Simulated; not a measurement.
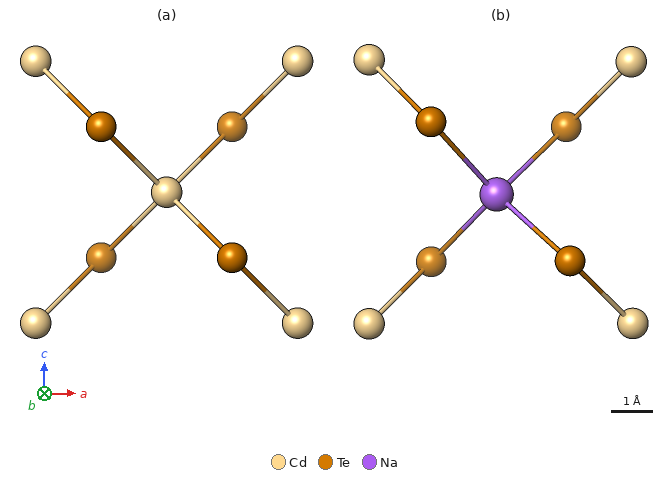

Left: perfect CdTe. Right: the same region with one point defect, after relaxing the atoms in a supercell of 64 sites. A ball-and-stick model of the atoms within 4.6 Å of one point, in a slice 5.0 Å thick across the line of sight, seen along the b axis.

Method: DFT, PBEsol, PAW, plane waves. Settings: plane-wave cutoff 420 eV; k-point mesh 1 × 1 × 1; mesh shifted by (0.25, 0.25, 0.25); no spin polarisation. Fermi-Dirac smearing of 0.01 eV. A uniform background neutralises the charged cell. The axes drawn are those of the host's conventional cell.

Question: Which defect is it?

Answer: A cadmium atom is replaced by sodium.

The charge state of the cell is +1.

Question: What does the relaxation do around it?

Answer: In the host the Cd atom has 4 Te at 2.81 Å; the Na atom ends with 4 Te at 2.94 to 2.95 Å. Of the host's atoms, a tellurium atom moves furthest from its site, by 0.19 Å. The Na atom itself moves about 0.13 Å from where it was put, the exact value depending on how a shift of the host is counted.

Limits of the set-up: the cell is charged, on a uniform background, and energies carry no finite-size correction.

Timing: the PBEsol relaxation behind this (64 atoms in its input) took 8 s (wall time) on one NVIDIA GB200 GPU, with 8 threads of Arm Neoverse V2. Command: `dft run in.yaml --threads 8 --pin off --max-ram 118750MiB --runs-dir r --events-out ev --progress --plain --backend cuda --devices 0, --max-vram 170GiB`. The machine was shared with other jobs. The program was a development build.
